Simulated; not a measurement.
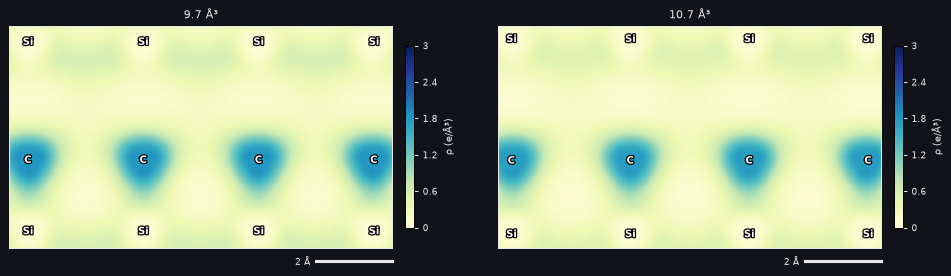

SiC. The valence pseudo-density of cells scaled evenly to different volumes (given per atom above each panel), on the (100) plane of each (indices in the axes of the cell below), at one length scale and on one colour scale.

Started from the wurtzite prototype, which need not be the ambient phase.

All numbers below come from DFT, r2SCAN, plane waves, PAW.

In a PAW calculation such maps are meaningful between the atoms, not at the nuclei.

The largest cell:

```
Si C
1.0
     3.10611    0.00000    0.00000
    -1.55305    2.68997    0.00000
     0.00000    0.00000    5.09859
Si C
2 2
Direct
  0.33333 0.66667 0.99959
  0.66667 0.33333 0.49959
  0.33333 0.66667 0.37541
  0.66667 0.33333 0.87541
```

| volume (Å³/atom) | Si–C contact in the plane (Å) | ρ at its midpoint (e/Å³) | pressure (GPa) | gap on the mesh (eV) | 
| --- | --- | --- | --- | --- |
| 9.73 | 1.859 | 0.933 | 15.5 | 2.56 | 
| 10.03 | 1.878 | ? | ? | ? | 
| 10.65 | 1.916 | 0.859 | −6.4 | 2.70 | 

Q: What values belong in the row with question marks?

A: Over the known rows ln ρ falls by 1.45 per Å of Si–C distance (the line through the two), which gives 0.908 e/Å³ at 1.878 Å; the calculation gives 0.908 e/Å³. For the pressure, a straight line in volume between the neighbouring rows gives 8.4 GPa; the calculation gives 7.3, lower because pressure rises ever faster on compression. For the gap on the mesh, a straight line in volume between the neighbouring rows gives 2.61 eV; the calculation gives 2.61.

Timing: 3 timed runs behind this (r2SCAN single point; inputs of 4 atoms) needed 3.7 to 3.8 s of wall time each, on 2 threads of AMD EPYC 7R13 (Zen 3). Launch command: `dft run input.yaml --threads 2 --pin off --max-ram 29491MiB --backend cpu --events-out ev --progress --plain --runs-dir out`. The hosts were shared, and the program was a development build.
